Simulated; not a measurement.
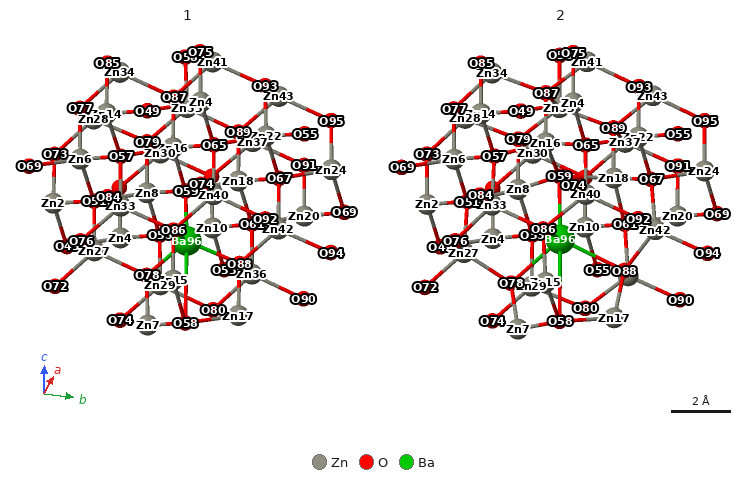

Two geometries of a defect cell of composition Zn$_{47}$O$_{48}$Ba (cell charge +1), drawn at one scale. One is the start of a relaxation, the other its converged end. A ball-and-stick model of the atoms within 5.8 Å of the atom that moves most (axes of the cell of the calculation (origin shifted)), seen from a free direction.

All numbers below come from DFT, PBEsol, PAW, plane waves. Settings: plane-wave cutoff 420 eV; k-point mesh 1 × 1 × 1; mesh shifted by (0.25, 0.25, 0.25); collinear spin; atoms relaxed in a fixed cell; force threshold 0.03 eV/Å; at most 80 steps.

> Which one is relaxed?

Structure 2 is the relaxed one. The atom that moves furthest is an O atom (0.58 Å along +c). Largest moves by element: O 0.58 Å, Zn 0.17 Å, Ba 0.07 Å. The cell stays as it was. Near-neighbour distances that change, for instance: Ba–O 1.956 → 2.469 Å, Ba–O 1.955 → 2.430 Å, Ba–O 1.966 → 2.418 Å, Ba–Zn 3.162 → 3.387 Å. Among the angles between lasting bonds that change: O–Zn–O 110.8° → 96.7°, Zn–O–Ba 110.8° → 97.4°, Zn–O–Ba 109.0° → 96.4°. Over 5 geometry steps the energy falls by 7.321 eV per cell of the calculation. Largest force component: 8.6 eV/Å at the start, 0.0071 eV/Å at the end. Cost: 8.9 s on 1 × NVIDIA GB200 with 8 threads of Arm Neoverse-V2, peak memory 2.1 GiB.

Limits of the set-up: the cell is charged, on a uniform background, and energies carry no finite-size correction.
